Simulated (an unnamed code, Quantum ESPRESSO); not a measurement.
# H-SnSn-H chair, 1 layer: response to a perpendicular field, part 3 of 5

Wanted: polarisability and gap of H-SnSn-H chair, 1 layer against a perpendicular field.

Quantum ESPRESSO 7.5; plane-wave DFT, PBE, PseudoDojo norm-conserving pseudopotentials; geometry and cross-check by the unnamed code with PAW datasets.

So far. Step 3 (Self-consistent run: no field): The run needed 10 iterations to bring the estimated error under 1e-09 Ry; the largest force on any atom, held or free, is 0.03 eV/Å. Step 4 (Electrostatic potential): The vacuum is flat to 0.1 meV/Å, so its level is well defined. Inside the slab the curve depends on the local part of the pseudopotentials; only the vacuum level has a meaning of its own.

## (5) Band structure: no field

A bands run reads the converged density and follows the path given under K_POINTS.

Contents of f0.bands.in:

```
&control
  prefix = 'f0.bands'
  outdir = './out'
  pseudo_dir = './pseudo'
  calculation = 'bands'
  tefield = .true.
  dipfield = .true.
/
&system
  ibrav = 0
  nat = 4
  ntyp = 2
  ecutwfc = 64
  ecutrho = 256
  occupations = 'smearing'
  smearing = 'fd'
  degauss = 0.004
  edir = 3
  emaxpos = 0.97
  eopreg = 0.04
  eamp = 0.0
  nbnd = 21
/
&electrons
  conv_thr = 1e-07
  mixing_beta = 0.4
  electron_maxstep = 120
  mixing_mode = 'local-TF'
/
ATOMIC_SPECIES
  H   1.0080  H.dojo-sr-pbe-0.4.1-standard.upf
  Sn  118.7100  Sn.dojo-sr-pbe-0.4.1-standard.upf
CELL_PARAMETERS angstrom
  4.71418195605732 0.00000000000000 0.00000000000000
  -2.35709097802866 4.08260133200786 -0.00000000000000
  0.00000000000000 -0.00000000000000 21.32666666670000
ATOMIC_POSITIONS crystal
  H   0.666666666667 0.333333333333 0.399246386740
  Sn  0.666666666667 0.333333333333 0.480695209743
  Sn  0.333333333333 0.666666666667 0.519304795077
  H   0.333333333333 0.666666666667 0.600753608440
K_POINTS crystal_b
4
  0.0000000000 0.0000000000 0.0000000000 14
  0.5000000000 0.0000000000 0.0000000000 14
  0.3333333333 0.3333333333 0.0000000000 14
  0.0000000000 0.0000000000 0.0000000000 1
```

Command:

```bash
> cp -r out/f0.save out/f0.bands.save
> cp out/f0.xml out/f0.bands.xml
> OMP_NUM_THREADS=1 mpirun -n 4 pw.x -nk 4 -in f0.bands.in > f0.bands.out
```

Output:

```text
[banner, memory and clock lines left out]
Program PWSCF v.7.5 starts

          URL

     Presently no symmetry can be used with electric field

     Atomic positions and unit cell read from directory:
     ./out/f0.bands.save/

     G-vector sticks info

     bravais-lattice index     =            0
     lattice parameter (alat)  =       8.9085  a.u.
     unit-cell volume          =    2769.8924 (a.u.)^3
     number of atoms/cell      =            4
     number of atomic types    =            2
     number of electrons       =        30.00
     number of Kohn-Sham states=           21
     kinetic-energy cutoff     =      64.0000  Ry
     charge density cutoff     =     256.0000  Ry
     Exchange-correlation= PBE
                           (   1   4   3   4   0   0   0)

     celldm(1)=   8.908513  celldm(2)=   0.000000  celldm(3)=   0.000000
     celldm(4)=   0.000000  celldm(5)=   0.000000  celldm(6)=   0.000000

     crystal axes: (cart. coord. in units of alat)
               a(1) = (   1.000000   0.000000   0.000000 )
               a(2) = (  -0.500000   0.866025  -0.000000 )
               a(3) = (   0.000000  -0.000000   4.523938 )

     reciprocal axes: (cart. coord. in units 2 pi/alat)
               b(1) = (  1.000000  0.577350  0.000000 )
               b(2) = ( -0.000000  1.154701  0.000000 )
               b(3) = ( -0.000000  0.000000  0.221046 )

     PseudoPot. # 1 for H  read from file:
     ./pseudo/H.dojo-sr-pbe-0.4.1-standard.upf
     Pseudo is Norm-conserving, Zval =  1.0
     Generated using ONCVPSP code by D. R. Hamann
     Using radial grid of 1166 points,  3 beta functions with:
                l(1) =   0
                l(2) =   0
                l(3) =   1

     PseudoPot. # 2 for Sn read from file:
     ./pseudo/Sn.dojo-sr-pbe-0.4.1-standard.upf
     Pseudo is Norm-conserving + core correction, Zval = 14.0
     Generated using ONCVPSP code by D. R. Hamann
     Using radial grid of 1628 points,  6 beta functions with:
                l(1) =   0
                l(2) =   0
                l(3) =   1
                l(4) =   1
                l(5) =   2
                l(6) =   2

     atomic species   valence    mass     pseudopotential
     H                 1.00     1.00800     H ( 1.00)
     Sn               14.00   118.71000     Sn( 1.00)

     No symmetry found

   Cartesian axes

     site n.     atom                  positions (alat units)
         1        H      tau(   1) = (   0.5000000   0.2886751   1.8061659  )
         2        Sn     tau(   2) = (   0.5000000   0.2886751   2.1746353  )
         3        Sn     tau(   3) = (  -0.0000000   0.5773503   2.3493027  )
         4        H      tau(   4) = (  -0.0000000   0.5773503   2.7177720  )

     number of k points=    43  Fermi-Dirac smearing, width (Ry)=  0.0040
                       cart. coord. in units 2pi/alat
        k(    1) = (   0.0000000   0.0000000   0.0000000), wk =   0.0465116
        k(    2) = (   0.0357143   0.0206197   0.0000000), wk =   0.0465116
        k(    3) = (   0.0714286   0.0412393   0.0000000), wk =   0.0465116
        k(    4) = (   0.1071429   0.0618590   0.0000000), wk =   0.0465116
        k(    5) = (   0.1428571   0.0824786   0.0000000), wk =   0.0465116
        k(    6) = (   0.1785714   0.1030983   0.0000000), wk =   0.0465116
        k(    7) = (   0.2142857   0.1237179   0.0000000), wk =   0.0465116
        k(    8) = (   0.2500000   0.1443376   0.0000000), wk =   0.0465116
        k(    9) = (   0.2857143   0.1649572   0.0000000), wk =   0.0465116
        k(   10) = (   0.3214286   0.1855769   0.0000000), wk =   0.0465116
        k(   11) = (   0.3571429   0.2061965   0.0000000), wk =   0.0465116
        k(   12) = (   0.3928571   0.2268162   0.0000000), wk =   0.0465116
        k(   13) = (   0.4285714   0.2474358   0.0000000), wk =   0.0465116
        k(   14) = (   0.4642857   0.2680555   0.0000000), wk =   0.0465116
        k(   15) = (   0.5000000   0.2886751   0.0000000), wk =   0.0465116
        k(   16) = (   0.4880952   0.3092948   0.0000000), wk =   0.0465116
        k(   17) = (   0.4761905   0.3299144   0.0000000), wk =   0.0465116
        k(   18) = (   0.4642857   0.3505341   0.0000000), wk =   0.0465116
        k(   19) = (   0.4523810   0.3711537   0.0000000), wk =   0.0465116
        k(   20) = (   0.4404762   0.3917734   0.0000000), wk =   0.0465116
        k(   21) = (   0.4285714   0.4123930   0.0000000), wk =   0.0465116
        k(   22) = (   0.4166667   0.4330127   0.0000000), wk =   0.0465116
        k(   23) = (   0.4047619   0.4536324   0.0000000), wk =   0.0465116
        k(   24) = (   0.3928571   0.4742520   0.0000000), wk =   0.0465116
        k(   25) = (   0.3809524   0.4948717   0.0000000), wk =   0.0465116
        k(   26) = (   0.3690476   0.5154913   0.0000000), wk =   0.0465116
        k(   27) = (   0.3571429   0.5361110   0.0000000), wk =   0.0465116
        k(   28) = (   0.3452381   0.5567306   0.0000000), wk =   0.0465116
        k(   29) = (   0.3333333   0.5773503   0.0000000), wk =   0.0465116
        k(   30) = (   0.3095238   0.5361110   0.0000000), wk =   0.0465116
        k(   31) = (   0.2857143   0.4948717   0.0000000), wk =   0.0465116
        k(   32) = (   0.2619048   0.4536324   0.0000000), wk =   0.0465116
        k(   33) = (   0.2380952   0.4123930   0.0000000), wk =   0.0465116
        k(   34) = (   0.2142857   0.3711537   0.0000000), wk =   0.0465116
        k(   35) = (   0.1904762   0.3299144   0.0000000), wk =   0.0465116
        k(   36) = (   0.1666667   0.2886751   0.0000000), wk =   0.0465116
        k(   37) = (   0.1428571   0.2474358   0.0000000), wk =   0.0465116
        k(   38) = (   0.1190476   0.2061965   0.0000000), wk =   0.0465116
        k(   39) = (   0.0952381   0.1649572   0.0000000), wk =   0.0465116
        k(   40) = (   0.0714286   0.1237179   0.0000000), wk =   0.0465116
        k(   41) = (   0.0476190   0.0824786   0.0000000), wk =   0.0465116
        k(   42) = (   0.0238095   0.0412393   0.0000000), wk =   0.0465116
        k(   43) = (   0.0000000   0.0000000   0.0000000), wk =   0.0465116

     Dense  grid:   191545 G-vectors     FFT dimensions: (  45,  45, 216)

     The potential is recalculated from file :
     ./out/f0.bands.save/charge-density

     Adding external electric field

     Computed dipole along edir(3) :
        Dipole                0.0000 Ry au,          0.0000 Debye
        Dipole field          0.0000 Ry au,

        Potential amp.       -0.0000 Ry
        Total length         38.6895 bohr

     Starting wfcs are   20 randomized atomic wfcs +    1 random wfcs

     Band Structure Calculation
     Davidson diagonalization with overlap

[...]
-23.9112 -23.8844 -23.8253 -23.7458 -23.7140 -23.6277 -23.6118 -23.5857
   -23.5368 -23.4915 -10.7852  -9.1995  -5.7087  -5.1867  -3.9457  -1.1809
     0.7650   1.3079   2.7284   2.9224   3.6744

          k = 0.4643 0.2681 0.0000 ( 23950 PWs)   bands (ev):

   -23.9122 -23.8835 -23.8280 -23.7462 -23.7123 -23.6253 -23.6128 -23.5821
   -23.5406 -23.4906 -10.6770  -9.3214  -5.7292  -5.2046  -3.9770  -1.1950
     0.7296   1.3070   2.7604   3.1194   3.5757

          k = 0.5000 0.2887 0.0000 ( 23956 PWs)   bands (ev):

   -23.9126 -23.8831 -23.8290 -23.7463 -23.7117 -23.6246 -23.6132 -23.5806
   -23.5422 -23.4903 -10.6354  -9.3680  -5.7353  -5.2108  -3.9875  -1.1996
     0.7171   1.3067   2.7703   3.2888   3.3987

          k = 0.4881 0.3093 0.0000 ( 23938 PWs)   bands (ev):

   -23.9135 -23.8822 -23.8291 -23.7458 -23.7116 -23.6249 -23.6133 -23.5805
   -23.5428 -23.4896 -10.6319  -9.3706  -5.7332  -5.2117  -4.0095  -1.1660
     0.7197   1.3087   2.7213   3.3307   3.4021

          k = 0.4762 0.3299 0.0000 ( 23950 PWs)   bands (ev):

   -23.9160 -23.8798 -23.8293 -23.7445 -23.7113 -23.6261 -23.6138 -23.5804
   -23.5446 -23.4878 -10.6213  -9.3783  -5.7267  -5.2144  -4.0718  -1.0686
     0.7275   1.3147   2.6063   3.4122   3.4240

          k = 0.4643 0.3505 0.0000 ( 23922 PWs)   bands (ev):

   -23.9194 -23.8764 -23.8295 -23.7422 -23.7107 -23.6280 -23.6145 -23.5802
   -23.5472 -23.4850 -10.6038  -9.3914  -5.7160  -5.2188  -4.1659  -0.9166
     0.7404   1.3250   2.4647   3.4288   3.5287

          k = 0.4524 0.3712 0.0000 ( 23928 PWs)   bands (ev):

   -23.9232 -23.8727 -23.8300 -23.7390 -23.7100 -23.6308 -23.6156 -23.5799
   -23.5503 -23.4816 -10.5793  -9.4102  -5.7011  -5.2250  -4.2812  -0.7211
     0.7583   1.3400   2.3147   3.4519   3.6252

          k = 0.4405 0.3918 0.0000 ( 23952 PWs)   bands (ev):

   -23.9271 -23.8689 -23.8305 -23.7351 -23.7090 -23.6344 -23.6169 -23.5796
   -23.5534 -23.4781 -10.5479  -9.4349  -5.6821  -5.2331  -4.4078  -0.4930
     0.7811   1.3605   2.1641   3.4809   3.7024

          k = 0.4286 0.4124 0.0000 ( 23932 PWs)   bands (ev):

   -23.9308 -23.8653 -23.8312 -23.7304 -23.7078 -23.6387 -23.6184 -23.5793
   -23.5565 -23.4745 -10.5096  -9.4659  -5.6590  -5.2430  -4.5379  -0.2426
     0.8086   1.3881   2.0173   3.5153   3.7455

          k = 0.4167 0.4330 0.0000 ( 23946 PWs)   bands (ev):

   -23.9343 -23.8618 -23.8321 -23.7251 -23.7065 -23.6437 -23.6201 -23.5788
   -23.5593 -23.4712 -10.4645  -9.5037  -5.6320  -5.2547  -4.6654   0.0202
     0.8406   1.4260   1.8769   3.5536   3.7258

          k = 0.4048 0.4536 0.0000 ( 23942 PWs)   bands (ev):

   -23.9374 -23.8586 -23.8331 -23.7193 -23.7049 -23.6492 -23.6220 -23.5783
   -23.5619 -23.4681 -10.4128  -9.5485  -5.6012  -5.2683  -4.7858   0.2834
     0.8767   1.4803   1.7447   3.5934   3.6245

          k = 0.3929 0.4743 0.0000 ( 23928 PWs)   bands (ev):

   -23.9401 -23.8555 -23.8342 -23.7132 -23.7031 -23.6552 -23.6239 -23.5777
   -23.5641 -23.4654 -10.3545  -9.6007  -5.5669  -5.2837  -4.8958   0.5310
     0.9164   1.5617   1.6220   3.4681   3.6288

          k = 0.3810 0.4949 0.0000 ( 23940 PWs)   bands (ev):

   -23.9424 -23.8527 -23.8356 -23.7069 -23.7012 -23.6614 -23.6258 -23.5770
   -23.5661 -23.4632 -10.2899  -9.6605  -5.5295  -5.3008  -4.9927   0.7413
     0.9589   1.5100   1.6863   3.2873   3.6479

          k = 0.3690 0.5155 0.0000 ( 23934 PWs)   bands (ev):

   -23.9441 -23.8501 -23.8371 -23.7006 -23.6992 -23.6679 -23.6276 -23.5762
   -23.5680 -23.4614 -10.2190  -9.7277  -5.4897  -5.3194  -5.0746   0.8962
     1.0028   1.4100   1.8657   3.0977   3.6343

          k = 0.3571 0.5361 0.0000 ( 23914 PWs)   bands (ev):

   -23.9454 -23.8476 -23.8389 -23.6971 -23.6947 -23.6742 -23.6291 -23.5752
   -23.5696 -23.4601 -10.1421  -9.8022  -5.4490  -5.3393  -5.1392   0.9950
     1.0451   1.3244   2.0906   2.9070   3.5879

          k = 0.3452 0.5567 0.0000 ( 23908 PWs)   bands (ev):

   -23.9461 -23.8452 -23.8408 -23.6952 -23.6895 -23.6803 -23.6301 -23.5741
   -23.5712 -23.4593 -10.0594  -9.8837  -5.4107  -5.3602  -5.1830   1.0517
     1.0776   1.2602   2.3302   2.7197   3.5335

          k = 0.3333 0.5774 0.0000 ( 23886 PWs)   bands (ev):

   -23.9464 -23.8429 -23.8429 -23.6940 -23.6852 -23.6852 -23.6305 -23.5727
   -23.5727 -23.4591  -9.9714  -9.9714  -5.3817  -5.3817  -5.1993   1.0804
     1.0804   1.2354   2.5394   2.5394   3.5066

          k = 0.3095 0.5361 0.0000 ( 23917 PWs)   bands (ev):

   -23.9454 -23.8479 -23.8385 -23.7007 -23.6851 -23.6808 -23.6287 -23.5758
   -23.5690 -23.4601 -10.1627  -9.7806  -5.4243  -5.3640  -5.1396   1.0052
     1.0860   1.2806   2.2157   2.6885   3.6341

          k = 0.2857 0.4949 0.0000 ( 23955 PWs)   bands (ev):

   -23.9426 -23.8535 -23.8339 -23.7106 -23.6821 -23.6802 -23.6239 -23.5792
   -23.5639 -23.4628 -10.3690  -9.5734  -5.4616  -5.3520  -5.0117   0.9220
     1.0465   1.3022   1.9874   2.5676   3.7237

          k = 0.2619 0.4536 0.0000 ( 23953 PWs)   bands (ev):

   -23.9382 -23.8594 -23.8290 -23.7192 -23.6873 -23.6750 -23.6180 -23.5829
   -23.5572 -23.4671 -10.5825  -9.3550  -5.4861  -5.3192  -4.8518   0.8316
     0.9758   1.2260   1.9162   2.3968   3.4828

          k = 0.2381 0.4124 0.0000 ( 23933 PWs)   bands (ev):

   -23.9324 -23.8652 -23.8236 -23.7263 -23.6947 -23.6704 -23.6126 -23.5867
   -23.5494 -23.4725 -10.7959  -9.1326  -5.4881  -5.2701  -4.6665   0.6874
     0.8826   1.1245   1.9575   2.2449   3.2698

          k = 0.2143 0.3712 0.0000 ( 23935 PWs)   bands (ev):

   -23.9256 -23.8706 -23.8179 -23.7322 -23.7034 -23.6670 -23.6078 -23.5901
   -23.5416 -23.4786 -11.0028  -8.9151  -5.4561  -5.2133  -4.4579   0.4755
     0.7761   1.0723   2.0274   2.1293   3.0898

          k = 0.1905 0.3299 0.0000 ( 23939 PWs)   bands (ev):

   -23.9180 -23.8750 -23.8117 -23.7373 -23.7129 -23.6657 -23.6034 -23.5924
   -23.5344 -23.4852 -11.1980  -8.7126  -5.3773  -5.1562  -4.2293   0.2324
     0.6670   1.0485   2.0489   2.0855   2.9283

          k = 0.1667 0.2887 0.0000 ( 23955 PWs)   bands (ev):

   -23.9100 -23.8782 -23.8053 -23.7419 -23.7227 -23.6670 -23.5989 -23.5926
   -23.5287 -23.4921 -11.3773  -8.5353  -5.2399  -5.1038  -3.9864  -0.0192
     0.5675   1.0263   1.9924   2.1143   2.7418

          k = 0.1429 0.2474 0.0000 ( 23973 PWs)   bands (ev):

   -23.9019 -23.8798 -23.7989 -23.7467 -23.7325 -23.6709 -23.5940 -23.5905
   -23.5248 -23.4990 -11.5375  -8.3907  -5.0589  -5.0352  -3.7377  -0.2765
     0.4892   0.9946   1.9431   2.0831   2.4953

          k = 0.1190 0.2062 0.0000 ( 23955 PWs)   bands (ev):

   -23.8940 -23.8798 -23.7929 -23.7520 -23.7420 -23.6763 -23.5885 -23.5863
   -23.5227 -23.5059 -11.6763  -8.2813  -5.0225  -4.7608  -3.4941  -0.5478
     0.4424   0.9530   1.8658   1.8870   2.3180

          k = 0.0952 0.1650 0.0000 ( 23973 PWs)   bands (ev):

   -23.8865 -23.8783 -23.7875 -23.7580 -23.7511 -23.6820 -23.5823 -23.5809
   -23.5227 -23.5126 -11.7918  -8.2044  -4.9944  -4.4205  -3.2688  -0.8494
     0.4346   0.9072   1.4853   1.8180   2.2686

          k = 0.0714 0.1237 0.0000 ( 24001 PWs)   bands (ev):

   -23.8798 -23.8757 -23.7831 -23.7644 -23.7592 -23.6869 -23.5758 -23.5749
   -23.5244 -23.5191 -11.8828  -8.1540  -4.9740  -4.0239  -3.0758  -1.1995
     0.4672   0.8637   1.1221   1.7379   2.2482

          k = 0.0476 0.0825 0.0000 ( 23995 PWs)   bands (ev):

   -23.8743 -23.8728 -23.7797 -23.7704 -23.7657 -23.6905 -23.5695 -23.5690
   -23.5272 -23.5250 -11.9485  -8.1237  -4.9604  -3.5847  -2.9283  -1.6052
     0.5311   0.8244   0.8531   1.6538   2.2339

          k = 0.0238 0.0412 0.0000 ( 24011 PWs)   bands (ev):

   -23.8707 -23.8704 -23.7775 -23.7749 -23.7701 -23.6926 -23.5645 -23.5644
   -23.5301 -23.5295 -11.9881  -8.1079  -4.9526  -3.1273  -2.8360  -2.0468
     0.5997   0.6841   0.8077   1.5818   2.2244

          k = 0.0000 0.0000 0.0000 ( 23971 PWs)   bands (ev):

   -23.8694 -23.8694 -23.7765 -23.7765 -23.7719 -23.6933 -23.5624 -23.5624
   -23.5313 -23.5313 -12.0013  -8.1030  -4.9501  -2.8046  -2.8046  -2.3655
     0.6308   0.6308   0.7997   1.5513   2.2210

     XML data file, pseudopotentials, collected wavefunctions

```

This step gave:

```
conduction bottom, on the run's zero : -2.365 eV
```

Band numbers count within the set of bands kept for display. Electronic bands along the path, in eV, zero at the highest filled level of the SCF mesh; v1 is the highest filled band, c1 the lowest empty one:

| point | v4 | v3 | v2 | v1 | c1 | c2 | c3 | c4 |
| --- | --- | --- | --- | --- | --- | --- | --- | --- |
| Γ | -5.30 | -2.15 | 0.00 | 0.00 | 0.44 | 3.44 | 3.44 | 3.60 |
| M | -6.56 | -2.93 | -2.41 | -1.18 | 1.61 | 3.52 | 4.11 | 5.57 |
| K | -7.17 | -2.58 | -2.58 | -2.39 | 3.89 | 3.89 | 4.04 | 5.34 |
| Γ | -5.30 | -2.15 | 0.00 | 0.00 | 0.44 | 3.44 | 3.44 | 3.60 |

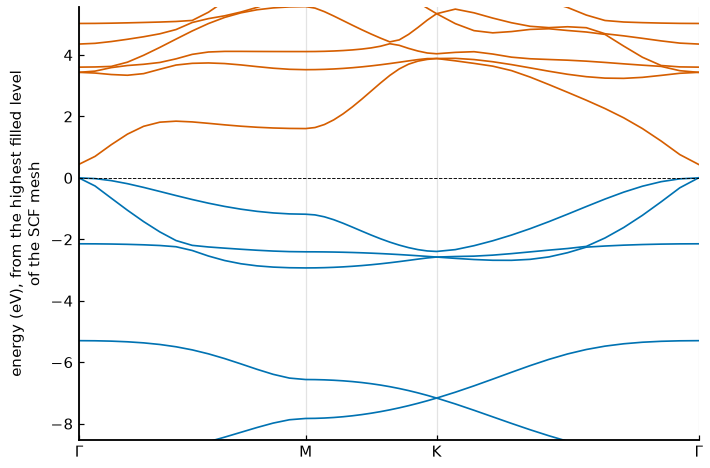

Electronic bands along the path; lines of filled and empty bands in two colours.

Along this path the valence top lies at Γ and the conduction bottom at Γ.

## (6) Self-consistent run: field 0.1 V/Å

eamp is the field in Hartree atomic units (1 a.u. = 51.42 V/Å). With dipfield on, it is the field in the vacuum beside an isolated sheet. The run starts from the density of the one before.

Contents of f1.in:

```
&control
  prefix = 'f1'
  outdir = './out'
  pseudo_dir = './pseudo'
  calculation = 'scf'
  tprnfor = .true.
  tefield = .true.
  dipfield = .true.
/
&system
  ibrav = 0
  nat = 4
  ntyp = 2
  ecutwfc = 64
  ecutrho = 256
  occupations = 'smearing'
  smearing = 'fd'
  degauss = 0.004
  edir = 3
  emaxpos = 0.97
  eopreg = 0.04
  eamp = 0.00194469
/
&electrons
  conv_thr = 1e-09
  mixing_beta = 0.4
  electron_maxstep = 120
  mixing_mode = 'plain'
  startingpot = 'file'
/
ATOMIC_SPECIES
  H   1.0080  H.dojo-sr-pbe-0.4.1-standard.upf
  Sn  118.7100  Sn.dojo-sr-pbe-0.4.1-standard.upf
CELL_PARAMETERS angstrom
  4.71418195605732 0.00000000000000 0.00000000000000
  -2.35709097802866 4.08260133200786 -0.00000000000000
  0.00000000000000 -0.00000000000000 21.32666666670000
ATOMIC_POSITIONS crystal
  H   0.666666666667 0.333333333333 0.399246386740
  Sn  0.666666666667 0.333333333333 0.480695209743
  Sn  0.333333333333 0.666666666667 0.519304795077
  H   0.333333333333 0.666666666667 0.600753608440
K_POINTS automatic
  6 6 1 0 0 0
```

Command:

```bash
> cp -r out/f0.save out/f1.save
> OMP_NUM_THREADS=1 mpirun -n 4 pw.x -nk 2 -in f1.in > f1.out
```

Output:

```text
[banner, memory and clock lines left out]
Program PWSCF v.7.5 starts
[...]
number of electrons       =        30.00
     number of Kohn-Sham states=           19
     kinetic-energy cutoff     =      64.0000  Ry
     charge density cutoff     =     256.0000  Ry
[...]
number of k points=    20  Fermi-Dirac smearing, width (Ry)=  0.0040
[...]
Dense  grid:   191545 G-vectors     FFT dimensions: (  45,  45, 216)
     The initial density is read from file :
[...]
Starting wfcs are   20 randomized atomic wfcs
[...]
estimated scf accuracy    <       0.00284801 Ry
[...]
estimated scf accuracy    <       0.00282806 Ry
[...]
estimated scf accuracy    <       0.00000473 Ry
[...]
estimated scf accuracy    <       0.00000264 Ry
[...]
estimated scf accuracy    <       0.00000024 Ry
[...]
estimated scf accuracy    <       0.00000007 Ry
[...]
estimated scf accuracy    <          4.0E-09 Ry
[...]
Computed dipole along edir(3) :
        Dipole                0.0811 Ry au,          0.2062 Debye
        Dipole field          0.0004 Ry au,
        E field amplitude [Ha a.u.]:  1.9447E-03
        Potential amp.        0.1220 Ry
        Total length         38.6895 bohr
[...]
the Fermi energy is    -2.5492 ev
!    total energy              =    -317.49924286 Ry
     estimated scf accuracy    <          4.0E-10 Ry
     smearing contrib. (-TS)   =      -0.00005525 Ry
     internal energy E=F+TS    =    -317.49918760 Ry
[...]
one-electron contribution =    -967.99802755 Ry
     hartree contribution      =     490.03353751 Ry
     xc contribution           =     -89.46614983 Ry
     ewald contribution        =     249.93173794 Ry
     electric field correction =      -0.00028567 Ry
     convergence has been achieved in   8 iterations
[...]
Total force =     0.002404     Total SCF correction =     0.000198
[...]
```

This step gave:

* free energy: -4319.7973 eV
* energy at zero smearing: -4319.7969 eV
* Fermi energy: -2.549 eV
* dipole along the normal: 0.04293 e·Å
* valence top, on the run's zero: -2.788 eV
* conduction bottom, on the run's zero: -2.349 eV
* gap by band count: 0.4390 eV

The dipole goes from 0.0000 to 0.0429 e Å, 0.4293 e Å per V/Å.

## (7) Electrostatic potential

Contents of f1.pot.in:

```
&inputpp
  prefix = 'f1'
  outdir = './out'
  filplot = 'f1.pot.dat'
  plot_num = 11
/
```

Command:

```bash
> OMP_NUM_THREADS=1 mpirun -n 4 pp.x -in f1.pot.in > f1.pot.out
```

Read from the output:

* slope of the potential above: 0.1000 eV/Å
* upper vacuum line continued to the top atoms, over the valence top: 5.000 eV
* slope of the potential below: 0.09999 eV/Å
* lower vacuum line continued to the bottom atoms, over the valence top: 4.973 eV

The slope in the vacuum is 0.100 eV/Å for an applied 0.10 V/Å, as it should be.

(Part 3 of 5 ends here.)

[Logs are printed without paths, hosts, clocks, repeated set-up lines and the standing remarks that a program may print on its own settings, such as how far it seeks lower states.]

[Hosts, paths, dates, database ids (printed as entryN), source tags and the programs' standing remarks are cut or masked in the printed files.]

[Maps of the electrostatic potential energy from the unnamed code leave out the sawtooth potential of an applied field or a dipole correction, so their vacuum need not be flat; planar profiles and work functions include it.]
